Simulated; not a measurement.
**Band-structure calculation of BeH$_{2}$**

System: BeH$_{2}$ (I-43m, 18 atoms in the cell).
Method: DFT r2SCAN, scalar-relativistic, plane waves, PAW, no spin polarisation.

The structure was made by a generator, so it may or may not be a known phase. Figures and captions count atoms from 1; the log counts them from 0 in places.

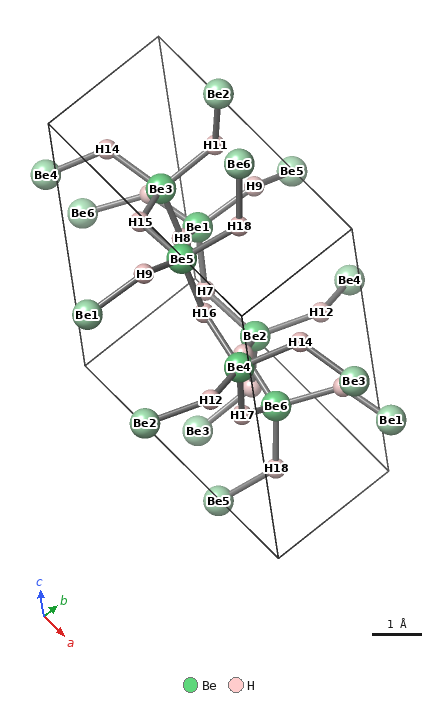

**Figure 1.** The structure (ball-and-stick view of the cell of the calculation, seen slightly off an axis; neighbours outside the cell are drawn fainter; atoms are numbered from 1 in the order of the input). Near neighbours in the crystal (not all of them lie inside the picture): Be has 4 H at 1.43 Å; H has 2 Be at 1.43 Å.

**Results in brief**

- outcome: converged
- space group (tolerance 0.01 Å): I-43m (217)
- electrons treated: 24
- free energy: −752.6094 eV
- Fermi energy: −0.175 eV
- gap on the k-point mesh: 5.78 eV
- gap on the band path: 5.78 eV
- pressure: −0.49 GPa
- largest force (length of the vector): 0.053 eV/Å
- hardware: 1 thread of Arm Neoverse V1, 24 GiB of memory available, shared host
- wall time: 2.3 min
- peak memory: 0.98 GiB

Warnings of the run: the exchange-correlation potential is rough where the density is thin.

**The input**
```yaml
crystal:
  lattice:
    - [-3.5799452587, 3.5799452587, 3.5799452587]
    - [3.5799452587, -3.5799452587, 3.5799452587]
    - [3.5799452587, 3.5799452587, -3.5799452587]
  atoms:
    - { symbol: Be, position: [0.25, 0.75, 0.5] }
    - { symbol: Be, position: [0.5, 0.75, 0.25] }
    - { symbol: Be, position: [0.25, 0.5, 0.75] }
    - { symbol: Be, position: [0.75, 0.25, 0.5] }
    - { symbol: Be, position: [0.5, 0.25, 0.75] }
    - { symbol: Be, position: [0.75, 0.5, 0.25] }
    - { symbol: H, position: [0.2664672426, 0.710310606, 0.2664672426] }
    - { symbol: H, position: [0.289689394, 0.5561566366, 0.5561566366] }
    - { symbol: H, position: [0.4438433634, 0.0, 0.7335327574] }
    - { symbol: H, position: [0.0, 0.7335327574, 0.4438433634] }
    - { symbol: H, position: [0.4438433634, 0.7335327574, 0.0] }
    - { symbol: H, position: [0.7335327574, 0.0, 0.4438433634] }
    - { symbol: H, position: [0.5561566366, 0.5561566366, 0.289689394] }
    - { symbol: H, position: [0.0, 0.4438433634, 0.7335327574] }
    - { symbol: H, position: [0.2664672426, 0.2664672426, 0.710310606] }
    - { symbol: H, position: [0.5561566366, 0.289689394, 0.5561566366] }
    - { symbol: H, position: [0.710310606, 0.2664672426, 0.2664672426] }
    - { symbol: H, position: [0.7335327574, 0.4438433634, 0.0] }
basis:
  ecutwfc: 500
kpoints:
  mp_grid: { grid: [6, 6, 6] }
  band_path:
    path:
      - [[0.0, 0.0, 0.0], [0.5, -0.5, 0.5], [0.0, 0.0, 0.5], [0.0, 0.0, 0.0], [0.25, 0.25, 0.25], [0.5, -0.5, 0.5]]
      - [[0.25, 0.25, 0.25], [0.0, 0.0, 0.5]]
    npoints: 10
hamiltonian:
  xc: r2scan
scf:
  occupations: { method: gaussian, width: 0.02 }
  n_extra_bands: 45
output:
  forces: true
  stress: true
  eigenvalues: true
  populations: true
  dos: { projected: true, de: 0.02, nscf_kmesh: { grid: [9, 9, 9] } }
  bader: false
  write_density: true
  write_potential: true
  elf: true
  volumetric_format: npy
```

Run as:
```bash
dft run input.yaml --threads 1 --pin off --max-ram 2560MiB --backend cpu --events-out ev --progress --plain --runs-dir out
```

**Log**
```
scf.n_extra_bands = 45 over 12 filled bands (N_el = 24.0): the run solves 57 bands
Engine: dft, aarch64-unknown-linux-gnu
Pseudopotentials: kind: paw
Pseudopotential: Be, paw, valence charge 2, recommended cutoff 500 eV (meta_gga), Be.paw
Pseudopotential: H, paw, valence charge 1, recommended cutoff 500 eV (meta_gga), H.paw
Functional definition: r2SCAN
  parameter k0 = 0.174
  parameter k1 = 0.065
  parameter a1 = 4.9479
  exchange = r2scan_x(k0 = k0, k1 = k1, a1 = a1)
  correlation = r2scan_c
Crystal: 18 atoms, lattice volume = 183.522 Å³
Basis set: ecut = 500 eV, 4729 PW (Γ), exchange–correlation on 192×192×192 points (64 copies of the dense FFT grid, shifted against one another)
Bands: 57, of which v1, the nominal top of the filled ones, is band 12 counted from 1 (11 counted from 0)
Symmetry: 24 space group operations
Space group: I-43m (ITA 217), of the structure as read, at distance tolerance 5.7e-5 Å
k-points: 16 of 216 (time reversal used)
Non-local potential: Be, projectors of the file, l = 0: 2, l = 1: 2, l = 2: 1
Non-local potential: H, projectors of the file, l = 0: 2, l = 1: 1
PAW form: soft (Blöchl's): semilocal exchange-correlation on the pseudo side does not see the compensation charge
PAW frozen core: Be, regenerated for the run's functional (the file was generated under x = pbe(κ = 0.804, μ = 0.2195149727645171), c = pbe(β = 0.06672455060314922))
PAW one-centre angular grid: Be, 302 points (default); XC on 255 of its mesh's 2635 points in the sphere
PAW one-centre angular grid: H, 302 points (default); XC on 160 Gauss nodes
Initial density: superposition of atomic densities (neutral atoms: chi_scale 0, normalization atom), corrected by the library's trained network
Initial wavefunctions: pseudopotential atomic-orbital guess
Functional: x = r2scan, c = r2scan; τ floored in thin density (d = 2e-4 eV/Å³)
SCF iter   1: F=—  HF=-752.602291 eV  |F-HF|=—  |Δ(HF+E_count)|=         —  Δρ=4.32e-3  dr2=3.97e-2  dr2_τ=1.89e-1  ethr=1.77e-3  ⟨swp⟩=6.1  Hψ=4471  notcnv=0  defer=296
preconditioner: auto → Resta (q_TF=auto, 1.944 Å⁻¹)  ε∞=1.6  [insulator: Δε(μ)=5.645 eV  Ē_g=17.382 eV  σ=0.020 eV  W_gap=1.00  n_scr=18 (ndim 8)  ℏωp=13.4 eV  f_vac=0.161  D(μ)=0.00/eV (n_scr^D=0)  ε∞_Penn≈1.6  vacuum switching on, ρ_ref=2.2e-2 e/Å³]
SCF iter   2: F=—  HF=-752.599988 eV  |F-HF|=—  |Δ(HF+E_count)|=   2.30e-3  Δρ=3.27e-3  dr2=1.88e-2  dr2_τ=1.84e-4  ethr=1.66e-4  ⟨swp⟩=2.1  Hψ=1367  notcnv=0  defer=603
SCF iter   3: F=—  HF=-752.607631 eV  |F-HF|=—  |Δ(HF+E_count)|=   7.64e-3  Δρ=1.55e-3  dr2=3.64e-3  dr2_τ=1.36e-4  ethr=7.82e-5  ⟨swp⟩=3.0  Hψ=697  notcnv=0  defer=603
SCF iter   4: F=—  HF=-752.609382 eV  |F-HF|=—  |Δ(HF+E_count)|=   1.75e-3  Δρ=4.84e-4  dr2=3.37e-4  dr2_τ=6.28e-6  ethr=1.52e-5  ⟨swp⟩=2.6  Hψ=584  notcnv=0  defer=603
SCF iter   5: F=—  HF=-752.609412 eV  |F-HF|=—  |Δ(HF+E_count)|=   3.06e-5  Δρ=2.95e-5  dr2=1.25e-6  dr2_τ=5.09e-8  ethr=1.40e-6  ⟨swp⟩=3.0  Hψ=501  notcnv=0  defer=603
SCF iter   6: F=—  HF=-752.609391 eV  |F-HF|=—  |Δ(HF+E_count)|=   2.13e-5  Δρ=7.36e-6  dr2=8.72e-8  dr2_τ=1.39e-9  ethr=4.17e-10  ⟨swp⟩=17.4  Hψ=7152  notcnv=0
SCF iter   7: F=-752.609391 eV  HF=-752.609391 eV  |F-HF|=1.31e-9  |Δ(HF+E_count)|=   7.11e-8  Δρ=9.24e-7  dr2=1.41e-9  dr2_τ=3.39e-11  ethr=3.63e-10  ⟨swp⟩=6.0  Hψ=2789  notcnv=0
SCF 1 converged in 7 iterations: F = -752.609391 eV  dr2 = 1.41e-9
  greatest PAW one-centre occupation: 0.381 electrons in one spin orbital (limit 2), on the H atom at site 16 (counted from 0), in its partial waves of l = 0
```

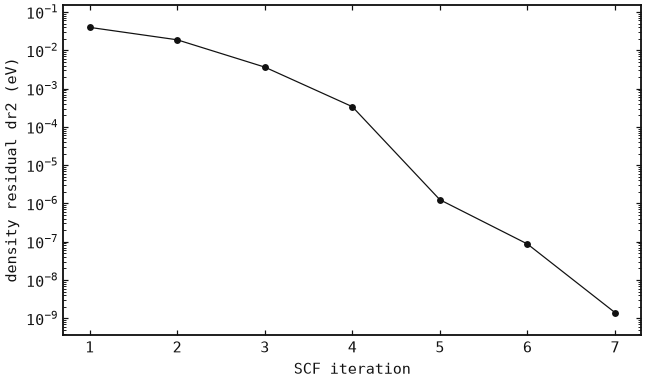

**Figure 2.** Convergence of the self-consistent field: density residual dr2 against the SCF iteration. The residual falls at every step.

```
NSCF: frozen V_eff on 62 k-points
NSCF: frozen V_eff on 35 k-points
WARN: The input density's exchange-correlation potential varies sharply where the density is thin. Do not read a vacuum level from v_tot or v_xc, or from such a field of the output density. On a cell that repeats whose density bears no net charge and no dipole along the vacuum's axis use v_es (v_loc + v_h of the components); under efield.dipole_correction with no amplitude use v_es + v_field, which holds any external_charges[].barrier, or the levels of the report's work_function block, which leave it out; under a non-zero efield.amplitude the vacuum is tilted and has no level; on a cell that repeats and bears such a dipole with no correction it is tilted too, and efield.dipole_correction with no amplitude gives each side of its ramp a level where efield: is served; in a cell that repeats whose density bears a net charge (total_charge, or a fill off its count) it is curved and has none; of a slab under crystal.periodic whose density bears no net charge use v_es, which has a level on each side, short of where the two are joined; of another it falls or rises all the way out and has none; of a slab beside external_charges read slab_vacuum_level instead, which it has where they leave it neutral. The grid or the basis barely resolves most such structure, and the values can differ between equally converged runs; as a rule a tighter scf.convergence.dr2_threshold does not remove it. Where the density itself ripples (under the LDA too) a higher basis.ecutwfc lessens it. The files hold the spikes' plane waves up to the density's cutoff. Files: v_tot and the like, and their columns of v_z.tsv (output.write_potential); v_xc and the like, and their columns of v_comp_z.tsv (output.write_potential_components); where files of the output density stand in their place, no point of their own thin density is over the threshold below, and this is of outcome.potential() and, of a run that writes arrays (npy), the arrays of these names. Measured: with its Gaussian average of σ = 0.25 Å subtracted twice, the exchange-correlation potential is over 0.1 eV at 317 of the grid points where the equally averaged density (valence and model cores) is under 1e-3 e/Å³, and 5.06 eV at the most among them, at an averaged density of 1.8e-4 e/Å³. See output.write_potential in the manual, Limitations
SCF converged after 7 iterations
Free energy (F): -752.609391 eV
Harris-Foulkes:  -752.609391 eV  (|F-HF|=1.31e-9)
Internal energy: -752.609391 eV  (E = F + TS)
E sigma→0 (E₀):  -752.609391 eV
Fermi energy:    -0.175294 eV
--- Per-component energies (eV) ---
  E_band       = -131.433805
  E_kinetic    = 287.270687
  E_local      = -461.768216  (includes V_loc(G=0)·N_el)
  E_nonlocal   = 45.871859
  E_hartree    = 142.336546
  E_xc         = -220.783976
  E_vxc        = -282.854972  (∫ρ·V_xc dr)
  E_paw        = -372.484686  (= ΣΔE_a)
  E_vpaw       = -17.194498  (= ΣTr[D̂ρ^β])
  E_aug_tail   = -0.005755  (compensation charges beyond the density's cutoff)
  E_vtau       = 12.573701  (kinetic-family band-sum trace: ∫τ·v_τ [+ j·A + Jᵃ·Aᵃ] dr)
  E_ewald      = -172.973687
  E_core_change = -0.072162  (= ΣΔE_core)
  E_smearing   = -0.000000  (= −TS)
  E_closure    = -0.000000  (closes the sum)
  Σ components = -752.609391   (vs F -752.609391, Δ=0.00e0)
--- Forces (eV/Å), atoms counted from 1 ---
  atom   1  Be    -0.00000000     0.00000000    -0.00000000
  atom   2  Be    -0.00000000    -0.00000000     0.00000000
  atom   3  Be    -0.00000000    -0.00000000    -0.00000000
  atom   4  Be    -0.00000000    -0.00000000     0.00000000
  atom   5  Be    -0.00000000     0.00000000    -0.00000000
  atom   6  Be     0.00000000    -0.00000000    -0.00000000
  atom   7  H      0.02285963     0.04157860     0.02285963
  atom   8  H      0.04157860    -0.02285963    -0.02285963
  atom   9  H     -0.02285963    -0.04157860     0.02285963
  atom  10  H     -0.04157860     0.02285963    -0.02285963
  atom  11  H     -0.02285963     0.02285963    -0.04157860
  atom  12  H      0.02285963    -0.04157860    -0.02285963
  atom  13  H     -0.02285963    -0.02285963     0.04157860
  atom  14  H     -0.04157860    -0.02285963     0.02285963
  atom  15  H      0.02285963     0.02285963     0.04157860
  atom  16  H     -0.02285963     0.04157860    -0.02285963
  atom  17  H      0.04157860     0.02285963     0.02285963
  atom  18  H      0.02285963    -0.02285963    -0.04157860
  max |Σ_I F_I| component: 6.94e-17 eV/Å
--- Stress (GPa, compression-positive) ---
       -0.488238      -0.000000      -0.000000
       -0.000000      -0.488238      -0.000000
       -0.000000      -0.000000      -0.488238
  P = ⅓ Tr σ = -0.4882 GPa (-4.882 kbar)
--- Band table (eV; the first three rows and the last of 16) ---
  k-point 0: bands = ["-9.5082", "-6.3581", "-6.3581", "-6.3581", "-5.8653", "-5.8653", "-4.7922", "-4.7922", "-4.7922", "-3.9508", "-3.9508", "-3.9508", "3.7190", "3.7190", "3.7190", "5.0537", "5.8865", "5.8865", "6.4763", "6.4763", "6.4763", "7.7669", "7.7669", "7.7669", "8.0928", "8.1436", "8.1436", "8.9145", "8.9145", "8.9145", "10.7630", "10.7630", "10.7630", "11.7052", "11.7052", "12.3549", "12.3549", "12.3549", "13.5607", "15.0360", "15.0360", "15.0360", "15.1867", "15.9649", "15.9649", "15.9649", "16.3236", "16.3236", "16.3236", "16.3278", "19.5300", "19.5300", "19.5815", "19.5815", "19.5815", "20.0549", "20.0549"]
  k-point 1: bands = ["-9.4003", "-6.9797", "-6.5439", "-6.4692", "-5.6204", "-5.3845", "-4.9013", "-4.7600", "-4.5943", "-3.9770", "-3.9104", "-3.8038", "3.5563", "3.5749", "3.8711", "5.3335", "5.6692", "5.7483", "6.0717", "6.2831", "6.5208", "7.0158", "7.4387", "7.5093", "8.2332", "8.2396", "8.6552", "9.0292", "9.3615", "9.3894", "10.6398", "10.6469", "11.1564", "11.6947", "12.0980", "12.2041", "12.6721", "12.9714", "13.3626", "14.1060", "14.6264", "14.7722", "15.3159", "15.4339", "16.0807", "16.2037", "16.2576", "16.5354", "17.4417", "17.9790", "18.8736", "19.0591", "19.2637", "19.4425", "19.4669", "19.6907", "20.0065"]
  k-point 2: bands = ["-9.0907", "-7.7596", "-6.7566", "-6.6425", "-5.2644", "-5.0721", "-5.0146", "-4.6936", "-4.2381", "-4.0546", "-3.7856", "-3.5656", "3.4452", "3.4707", "4.2348", "4.6349", "5.1629", "5.3291", "5.7537", "6.0246", "6.5238", "6.9481", "7.4908", "7.8693", "8.1982", "8.2592", "8.9876", "9.0852", "9.2400", "9.7378", "10.5924", "11.0870", "11.5306", "11.6540", "12.0884", "12.3850", "12.8613", "12.9884", "14.0943", "14.2295", "14.3514", "15.2014", "15.3951", "15.4909", "16.0005", "16.0323", "16.8934", "17.2596", "17.8344", "17.8434", "17.9048", "18.0946", "18.5176", "19.1009", "19.2929", "19.3309", "19.7489"]
  k-point 15: bands = ["-8.1418", "-8.1418", "-7.0972", "-7.0972", "-7.0972", "-4.9827", "-4.3240", "-4.3240", "-4.3240", "-3.0650", "-3.0650", "-3.0650", "3.2019", "3.2019", "3.2019", "3.2645", "4.8598", "5.7897", "5.7897", "5.7897", "7.2451", "7.3727", "7.3727", "7.9229", "7.9229", "7.9229", "8.9046", "8.9046", "8.9046", "10.9436", "10.9436", "10.9436", "12.1948", "12.1948", "12.1948", "12.2936", "12.8887", "12.8887", "13.5663", "13.5663", "15.2110", "15.2110", "15.2110", "16.4771", "16.4771", "16.4771", "16.8770", "16.8770", "16.8770", "17.4354", "17.5032", "17.5032", "18.0611", "18.0611", "18.0611", "20.0839", "20.0839"]
--- Löwdin populations: 18 sites ---
  site symbol       q [e]
     0     Be      0.5302
     1     Be      0.5302
     2     Be      0.5302
     3     Be      0.5302
     4     Be      0.5302
     5     Be      0.5302
     6      H      1.6278
     7      H      1.6278
     8      H      1.6278
     9      H      1.6278
    10      H      1.6278
    11      H      1.6278
    12      H      1.6278
    13      H      1.6278
    14      H      1.6278
    15      H      1.6278
    16      H      1.6278
    17      H      1.6278
  spilling = 0.053550 (of n_electrons = 24.000000)
```

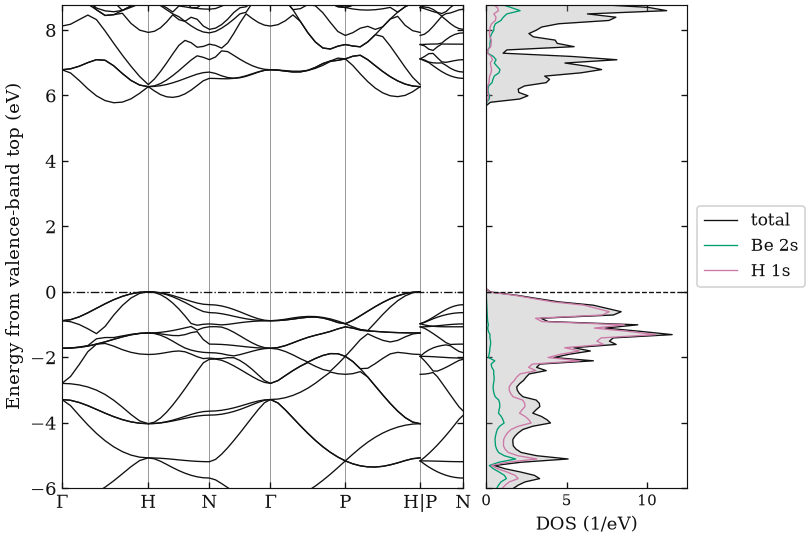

**Figure 3.** Band structure along Γ–H–N–Γ–P–H|P–N and density of states (projected on Löwdin-orthogonalised atomic shells), with energies from the valence-band top. There is a gap of 5.78 eV on this path, indirect, from H to between Γ and H.

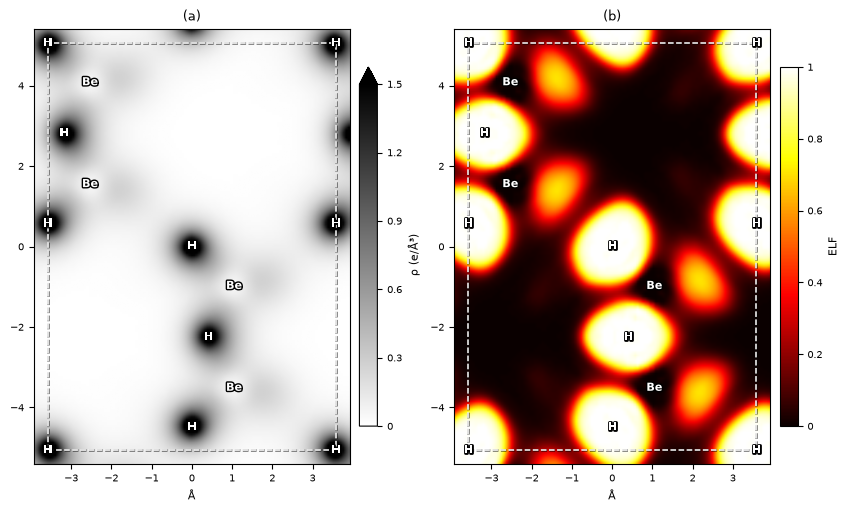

**Figure 4.** (a) valence pseudo-density; (b) electron localisation function on the (101) plane of the conventional cell. Atoms in the plane: Be and H. Be–H (1.43 Å): ρ is about 0.46 e/Å³ halfway; the ELF is about 1 at the midpoint. The density dies away to nearly zero in the voids. The fields are those of the smooth PAW valence density.

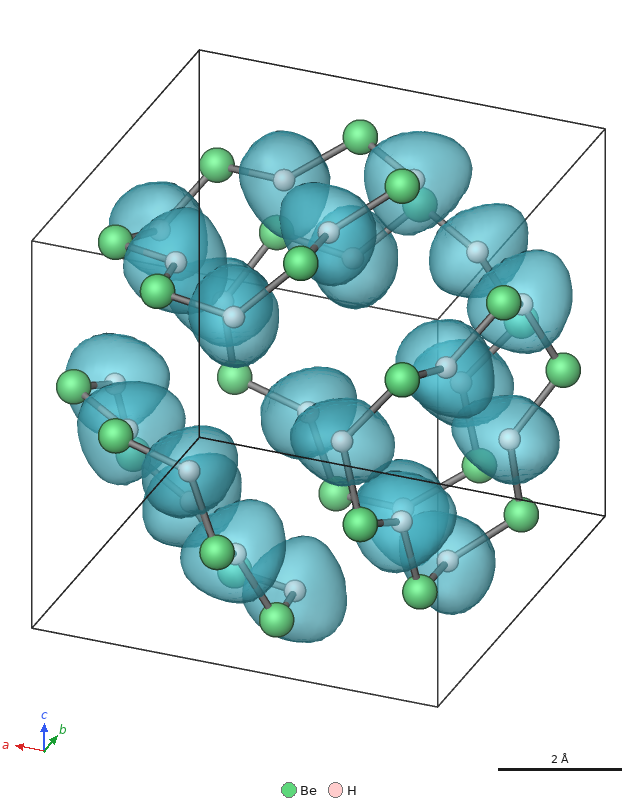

**Figure 5.** Isosurface of the ELF at 0.9 (cyan), seen at an oblique angle. Core shells and regions of very low density are left out. Sticks mark near contacts. The outline is the cell set on symmetry axes. Profiles from the grid: Be–H (1.43 Å): the ELF is about 1 at the midpoint.
